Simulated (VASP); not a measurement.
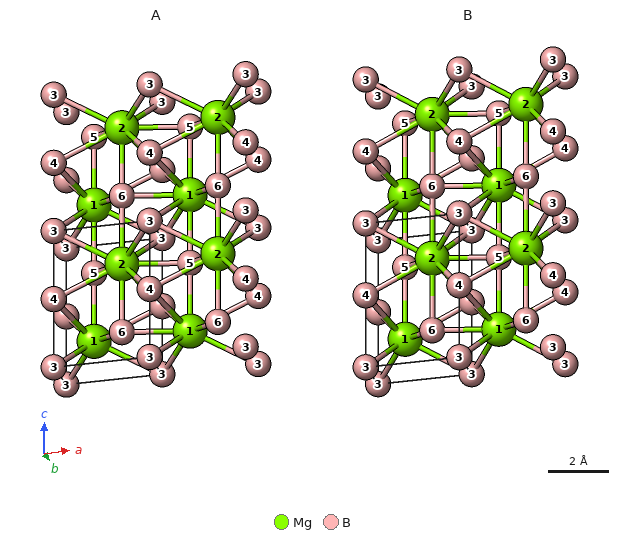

Two geometries of crystalline MgB₂ (a generated structure, set up in P6_3/mmc), drawn at one scale. One is the start of a relaxation, the other its converged end. A ball-and-stick model of the cell of the calculation, repeated 2 × 1 × 2 with one cell outlined, seen from a free direction.

Theory: Kohn-Sham DFT of a periodic cell, PBE, VASP PAW PBE potentials, recommended in VASP 6.6.1. Set-up: plane-wave cutoff 600 eV; k-point mesh 12 × 12 × 8; occupations gaussian; smearing width 0.1 eV; no spin polarisation.

Q: Which geometry has the lower energy?

A: Structure A is the relaxed one. The run lets cell and atoms move. Over 6 geometry steps the energy falls by 10.0 meV per atom. All forces vanish by symmetry, so only the cell relaxes. Pressure: −1.38 GPa at the start and −0.03 GPa at the end. The atoms keep their places relative to the cell (all moves are under 0.005 Å). The drawn cell changes as follows: a = b 3.863 → 3.959 Å (+2.5 %), c 4.848 → 4.592 Å (−5.3 %); the volume changes by −0.5 %. Some distances before and after: Mg1–B5 2.424 → 2.296 Å, Mg1–B6 2.230 → 2.286 Å, Mg1–B3 2.538 → 2.558 Å. Among the angles between lasting bonds that change: Mg1–B3–Mg2 80.9° → 78.6°, Mg1–B3–Mg1 99.1° → 101.4°. The space group stays P6_3/mmc (No. 194). It ran on 1 thread of Intel(R) Xeon(R) Platinum 8559C (Emerald Rapids), with other jobs on the host.

The PBE cell relaxation behind this (6 atoms in its input) took 2.9 min on one MPI rank of Intel Xeon Platinum 8559C (Emerald Rapids). Launch command: `mpirun -np 1 vasp_std > vasp.out`. The machine was shared, so the time is rough.
